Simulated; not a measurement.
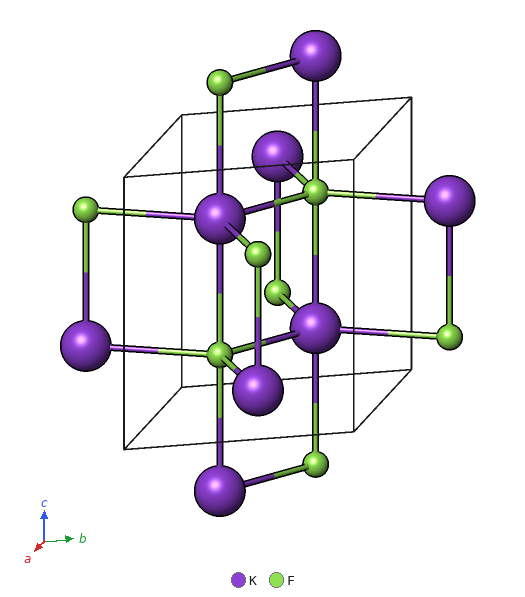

View slightly off an axis, drawn as a ball-and-stick model. The conventional unit cell is drawn as a box. The bonded neighbours beyond the faces are included.

KF, space group P6_3/mmc (No. 194), a = 4.459 Å, b = 4.459 Å, c = 5.272 Å, α = 90.00°, β = 90.00°, γ = 120.00°. The structure was taken from a structure type filled with these elements by a generator (whether the compound takes this form wasn't checked). The cell was then strained or its atoms displaced on purpose. An electronic-structure calculation with the program was run on it.

This one geometry was computed with an electronic-structure code (DFT, plane waves, PAW) at three levels of theory: r2SCAN, HSE06 and PBE. It was relaxed with r2SCAN and then strained.

How does the band gap change with the level of theory?

Answer. PBE: a gap of 5.43 eV, direct; r2SCAN: a gap of 6.00 eV, direct; HSE06: a gap of 7.32 eV, direct.

Collect the results in a table.

Answer.
| level | cutoff (eV) | k-mesh of the run's cell | gap (eV) | pressure (GPa) |
| --- | --- | --- | --- | --- |
| r2SCAN | 500 | 6×6×6 | 6.00 | 0.3 |
| HSE06 | 420 | 6×6×4 | 7.32 | 0.9 |
| PBE | 420 | 6×6×6 | 5.43 | 1.6 |

Gaps are taken on the k-mesh, the band path or extra points of each run.

Wall times with 4 atoms in the input: PBE single point, 1.9 s; r2SCAN single point, 5.2 s; HSE06 single point, 85 s. They ran on 4 threads of Arm Neoverse N1. Launch command: `dft run input.yaml --threads 4 --pin off --max-ram 3686MiB --backend cpu --events-out ev --progress --plain --runs-dir out`. This isn't a like-for-like benchmark. The hosts were shared, so the times are rough. The program was a development build.
